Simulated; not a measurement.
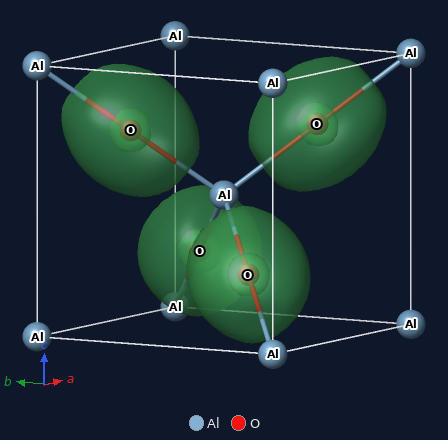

*AlO₂. Isosurface of the electron localisation function at 0.65 (green), seen at an oblique angle. Core shells and regions of very low density are left out. Sticks mark near contacts.*

Space group Pn-3m; started from the cuprite_224 prototype, which need not be the ambient phase; spin-polarised.

Method: DFT PBE, scalar-relativistic, plane waves, PAW.

Core electrons are frozen (PAW), and the valence fields are smoothed inside the atomic spheres.

Input

```
crystal:
  lattice:
    - [4.0795943433, 0.0, 0.0]
    - [0.0, 4.0795943433, 0.0]
    - [0.0, 0.0, 4.0795943433]
  atoms:
    - { symbol: Al, position: [0.0, 0.0, 0.0] }
    - { symbol: Al, position: [0.5, 0.5, 0.5] }
    - { symbol: O, position: [0.25, 0.25, 0.25], spin: 0.46 }
    - { symbol: O, position: [0.25, 0.75, 0.75], spin: 0.46 }
    - { symbol: O, position: [0.75, 0.75, 0.25], spin: 0.46 }
    - { symbol: O, position: [0.75, 0.25, 0.75], spin: 0.46 }
basis:
  ecutwfc: 420
kpoints:
  mp_grid: { grid: [10, 10, 10] }
hamiltonian:
  xc: pbe
scf:
  occupations: { method: gaussian, width: 0.1 }
output:
  forces: true
  stress: true
  eigenvalues: true
  populations: true
  write_density: true
  write_potential: true
  elf: true
  volumetric_format: npy
magnetization:
  spin_polarized: true
relax:
  adjacent_minimum: "off"
  f_tol: 0.01
  max_steps: 80
  cell: { stress_tol: 0.05 }
```

Run with:

```sh
dft run input.yaml --threads 1 --pin off --max-ram 2560MiB --backend cpu --events-out ev --progress --plain --runs-dir out
```

Below, planes, directions and counts refer to the conventional cell (a = 4.08 Å, b = 4.08 Å, c = 4.08 Å, α = 90.00°, β = 90.00°, γ = 90.00°).

The fields are those of the relaxed geometry.

> Identify the bonds, lone pairs and shells in this picture.

The surface consists of four regions on O in which the atom's valence shell and bonds are merged, counted in one cell of 6 atoms. Any copies at cell faces, edges or corners count once.

Values along some short contacts:
Al–O (1.77 Å): the ELF peaks at about 0.85 in the valence shell of O, 0.7 Å from its nucleus, and is about 0.85 at the midpoint.

> Does the calculation make it a metal, or give it a gap?

It is gapless in this calculation (a metal or semimetal).

Cost: the PBE cell relaxation behind this (6 atoms in its input) took 21 s of wall time on one thread of Intel Xeon 6975P-C (Granite Rapids), with a peak memory of 0.46 GiB. The host was shared, and the program was a development build.
